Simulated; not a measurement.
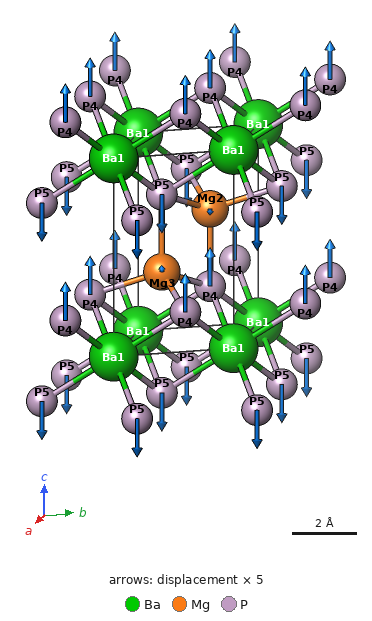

This is a relaxation of solid BaMg₂P₂ (built on the CaAl2Si2 type type). The starting structure is drawn; blue arrows show the displacements (the part carried along by the change of the cell is left out), magnified 5 times.

Style: ball-and-stick. Shown: the cell of the calculation, slightly off an axis.

The calculation used DFT, PBEsol, plane waves, PAW.

Input
```yaml
crystal:
  lattice:
    - [3.96708192, 0.0, 0.0]
    - [-1.98354096, 3.4355937216, 0.0]
    - [0.0, 0.0, 6.347331072]
  atoms:
    - { symbol: Ba, position: [0.0, 0.0, 0.0] }
    - { symbol: Mg, position: [0.3333333333, 0.6666666667, 0.63] }
    - { symbol: Mg, position: [0.6666666667, 0.3333333333, 0.37] }
    - { symbol: P, position: [0.3333333333, 0.6666666667, 0.24] }
    - { symbol: P, position: [0.6666666667, 0.3333333333, 0.76] }
kpoints:
  mp_grid: { grid: [6, 6, 4] }
hamiltonian:
  xc: pbesol
scf:
  occupations: { method: fermi_dirac, width: 0.03 }
relax:
  f_tol: 0.01
  cell: {}
  max_steps: 120
output:
  write_density: true
  write_potential: true
  elf: true
  volumetric_format: npy
```

Launched with:
```bash
dft run input.yaml --threads 2 --pin off --max-ram 2211MiB --backend cpu --events-out ev --progress --plain --runs-dir out
```

Which element moves most?

Answer. Phosphorus: up to 0.25 Å, against 0.04 Å for magnesium.

What did the optimiser do to the structure, and how much energy did it gain?

Answer. The energy falls by 708 meV per atom in 8 accepted moves (10 points after the start). Largest force component: 1.8 eV/Å at the start, 0.0016 eV/Å at the end. The pressure goes from 37.60 to 0.01 GPa. The SCF was repeated twice at an unchanged geometry on a basis and grid sized afresh for the cell, which shifted the energy by 7.5 meV per atom at most. The largest moves relative to the cell, 0.25 Å, are those of P4 and P5. P5 goes along −c. By element the largest moves are P 0.25 Å, Mg 0.04 Å. Ba stays in place. The drawn cell changes as follows: a = b 3.967 → 4.343 Å (+9.5 %), c 6.347 → 7.498 Å (+18.1 %); the volume changes by +41.6 %. Some distances before and after: Ba1–Mg2 3.280 → 3.773 Å, Ba1–P4 2.751 → 3.239 Å, Mg2–P5 2.435 → 2.623 Å, Mg2–P4 2.475 → 2.629 Å. Among the angles between lasting bonds that change: P4–Ba1–P5 87.7° → 95.8°, P4–Ba1–P4 92.3° → 84.2°, P4–Mg2–P5 109.8° → 107.0°. The space group stays P-3m1 (No. 164).

Timing: the PBEsol relaxation behind this (5 atoms in its input) took 13 s of wall time on 2 threads of Intel Xeon 6975P-C (Granite Rapids), with a peak memory of 0.49 GiB. The host was shared, and the program was a development build.
